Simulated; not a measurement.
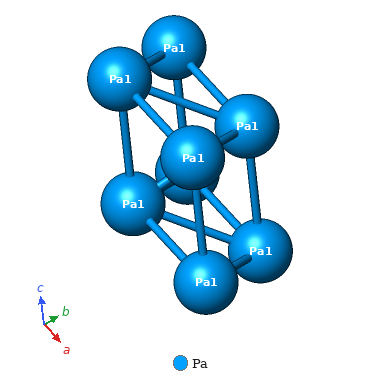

The system is Pa (I4/mmm, No. 139; 1 atom in the cell); the picture shows the reference structure. The energy is mapped over the lattice constants a and c of the conventional cell. First axis: lattice constant a (and b). Second axis: lattice constant c. Nothing is relaxed (symmetry fixes all fractional coordinates). Grid: 11 × 11 points. At 25 points there is no value. Points are written as (first, second). Energies are in meV/atom, from the lowest grid point. Open f shells are treated without U or spin-orbit coupling. All numbers below come from DFT PBE, scalar-relativistic, plane waves, PAW. Settings: cutoff 420 eV, k-mesh 18×18×18, gaussian smearing 0.15 eV, no spin polarisation.

Its coordinates:

```
CELL_PARAMETERS angstrom
-1.96732 1.96732 1.59628
1.96732 -1.96732 1.59628
1.96732 1.96732 -1.59628
ATOMIC_POSITIONS crystal
Pa 0.00000 0.00000 0.00000
```

The input of one point:

```yaml
crystal:
  lattice:
    - [-1.9673239788, 1.9673239788, 1.5962774548]
    - [1.9673239788, -1.9673239788, 1.5962774548]
    - [1.9673239788, 1.9673239788, -1.5962774548]
  atoms:
    - { symbol: Pa, position: [0.0, 0.0, 0.0] }
basis:
  ecutwfc: 420
kpoints:
  mp_grid: { grid: [18, 18, 18] }
hamiltonian:
  xc: pbe
scf:
  occupations: { method: gaussian, width: 0.15 }
output:
  forces: true
  stress: true
  eigenvalues: true
  write_density: true
  write_potential: true
  elf: true
  volumetric_format: npy
```

Range: lattice constant a (and b) from 3.817 to 4.053 Å; lattice constant c from 3.033 to 3.352 Å.

> Predict the map.

The lowest grid point is at (3.935 Å, 3.193 Å). The highest grid point, (4.053 Å, 3.352 Å), lies 79.9 meV/atom above the lowest.

| lattice constant c ↓, lattice constant a (and b) → | 3.817 | 3.840 | 3.864 | 3.887 | 3.911 | 3.935 | 3.958 | 3.982 | 4.005 | 4.029 | 4.053 |
| --- | --- | --- | --- | --- | --- | --- | --- | --- | --- | --- | --- |
| 3.352 | 53.0 | 43.9 | 37.7 | 34.2 | 33.4 | 35.1 | 39.4 | 46.1 | 55.1 | 66.4 | 79.9 |
| 3.320 | 44.8 | 34.7 | 27.6 | 23.2 | 21.6 | 22.7 | 26.3 | 32.3 | 40.8 | 51.5 | 64.4 |
| 3.288 | 39.0 | 27.9 | 19.9 | 14.7 | 12.3 | 12.6 | 15.6 | 21.0 | 28.8 | 39.0 | 51.4 |
| 3.256 | 35.9 | 23.9 | 14.9 | 9.0 | 5.8 | 5.4 | 7.6 | 12.5 | 19.7 | 29.4 | 41.3 |
| 3.224 | – | 22.7 | 12.9 | 6.1 | 2.2 | 1.1 | 2.7 | 6.9 | 13.6 | 22.7 | 34.1 |
| 3.193 | – | – | 14.1 | 6.5 | 1.8 | 0.0 | 1.0 | 4.6 | 10.7 | 19.2 | 30.1 |
| 3.161 | – | – | – | 10.3 | 4.9 | 2.4 | 2.7 | 5.7 | 11.2 | 19.2 | 29.4 |
| 3.129 | – | – | – | – | 11.7 | 8.5 | 8.1 | 10.5 | 15.4 | 22.7 | 32.4 |
| 3.097 | – | – | – | – | 22.5 | 18.5 | 17.4 | 19.1 | 23.3 | 30.0 | 39.0 |
| 3.065 | – | – | – | – | – | 32.6 | 30.7 | 31.6 | 35.1 | 41.1 | 49.4 |
| 3.033 | – | – | – | – | – | – | 48.3 | 48.5 | 51.3 | 56.5 | 64.1 |

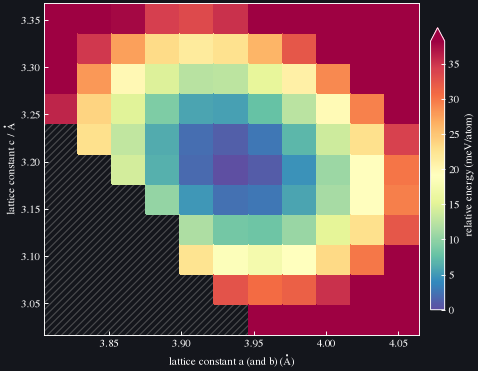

Drawn: one coloured cell a grid point, one colour for all values above the top of the scale, hatched blanks where no value was computed.

Each point was launched as `dft run input.yaml --threads 2 --pin off --max-ram 5120MiB --backend cpu --events-out ev --progress --plain --runs-dir out`. The whole map (96 points run) took 6.1 min on 2 threads of Arm Neoverse V2, with other jobs on the host.
